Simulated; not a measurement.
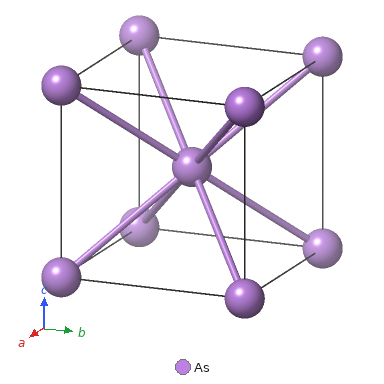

System: As, space group Im-3m (No. 229). The picture shows the conventional cell.

The given structure:
```cif
data_structure
_symmetry_space_group_name_H-M 'P 1'
_symmetry_Int_Tables_number 1
_cell_length_a 3.0144
_cell_length_b 3.0144
_cell_length_c 3.0144
_cell_angle_alpha 109.471
_cell_angle_beta 109.471
_cell_angle_gamma 109.471
_cell_volume 21.08
loop_
_atom_site_label
_atom_site_type_symbol
_atom_site_fract_x
_atom_site_fract_y
_atom_site_fract_z
_atom_site_occupancy
As1 As 0.00000 0.00000 0.00000 1
```

Calculation: plane-wave DFT, scalar-relativistic PAW made under PBE with cores redone for the functional, no dispersion; the given relaxed cell is scaled uniformly, energy at zero smearing counts from the unscaled cell, pressure at the given Fermi-Dirac smearing is positive in compression. Level: BLYP, no spin polarisation.

wave cutoff 420 eV; smearing width 0.1 eV; k mesh 14×14×14.

V(given) is 21.08 Å³/atom.

What does the calculation give for the energy change per atom against V/V(given)? The V/V(given) takes the values 0.88, 0.92, 0.96, 1.00, 1.04, 1.08, 1.12.

A third-order Birch–Murnaghan fit gives V0 = 20.94 Å³/atom, B0 = 62.5 GPa and B′ = 4.7. The energy change per atom is 66.31 meV at V/V(given) 0.88 and 52.94 meV at 1.12; the lowest computed point is at V/V(given) 1.00 (0.00 meV), and no other minimum shows.

| V/V(given) | energy change per atom (meV) |
| --- | --- |
| 0.88 | 66.31 |
| 0.92 | 25.28 |
| 0.96 | 4.59 |
| 1.00 | 0.00 |
| 1.04 | 8.14 |
| 1.08 | 26.46 |
| 1.12 | 52.94 |

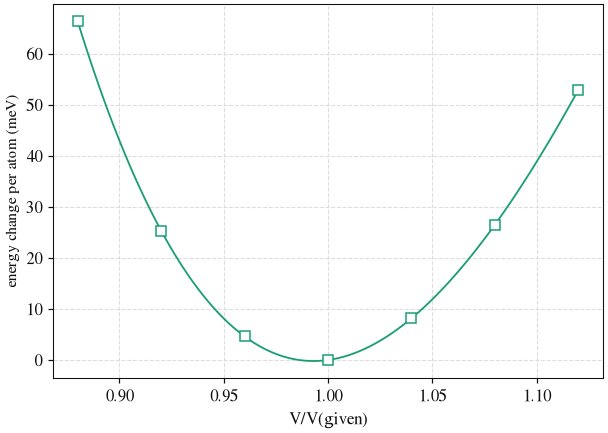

Cost: 7 timed runs behind this (BLYP equation of state) needed 0.49 to 0.65 s of wall time each (median 0.55 s), on 2 threads (processor not recorded). The program was a development build.
